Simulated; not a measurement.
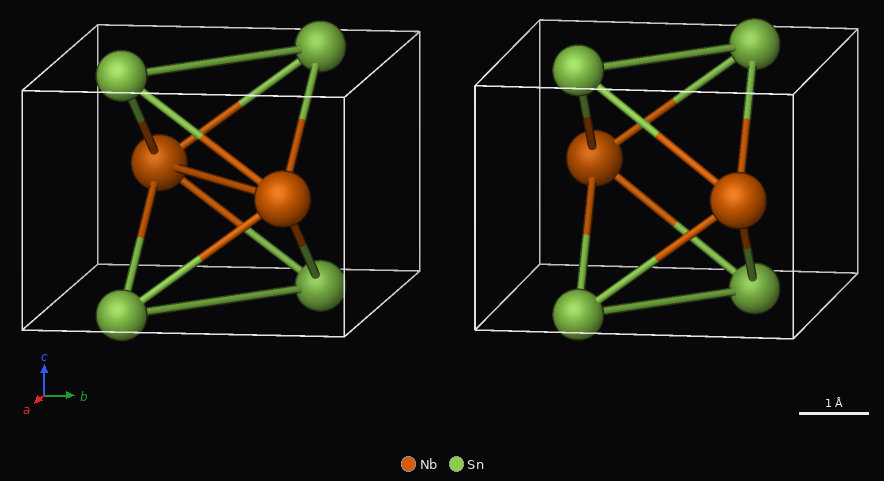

Two geometries of solid NbSn (built on the CuAu (L1_0)_123 type), drawn at one scale. One is the start of a relaxation, the other its converged end. Style: ball-and-stick. Shown: the cell of the calculation, slightly off an axis.

All numbers below come from an electronic-structure code, DFT PBE, scalar-relativistic, plane waves, PAW. (plane-wave cutoff 420 eV; k-point mesh 10 × 10 × 12; occupations gaussian; smearing width 0.1 eV; no spin polarisation; cell and atoms relaxed; force threshold 0.01 eV/Å; at most 80 steps)

Which one is relaxed?

The left one is the relaxed one. Case: the structure that the rattled CuAu (L1_0) type (P4/mmm, No. 123) fell into. The largest moves relative to the cell, 0.21 Å, are those of Nb atoms. By element the largest moves are Nb 0.21 Å, Sn 0.14 Å. The drawn cell changes as follows: a = b 4.708 → 4.749 Å (+0.9 %), c 3.664 → 3.592 Å (−2.0 %), γ 94.0° → 97.8°; the volume changes by −0.9 %. Among the contacts that change: Nb–Nb 3.642 → 3.123 Å, Sn–Sn 3.174 → 3.578 Å, Nb–Nb 2.778 → 3.122 Å, Sn–Sn 3.221 → 3.123 Å. The space group (tolerance 0.01 Å) goes from Cmmm (No. 65) to Pmmm (No. 47). The energy falls by 4.6 meV per atom in 8 accepted moves (11 points after the start). The largest force component goes from 0.049 to 0.00017 eV/Å. Pressure: 0.14 GPa at the start and 0.00 GPa at the end. The line search rejected the trial step at point 5 of the run, counted from 0. The SCF was repeated twice at an unchanged geometry on a basis and grid sized afresh for the cell, which shifted the energy by less than 0.05 meV per atom at most.

Cost: the PBE cell relaxation behind this (4 atoms in its input) took 6.8 min of wall time on one thread of Intel Xeon Platinum 8375C (Ice Lake), with a peak memory of 0.73 GiB. Launch command: `dft run input.yaml --threads 1 --pin off --max-ram 2560MiB --backend cpu --events-out ev --progress --plain --runs-dir out`. The host was shared, and the program was a development build.
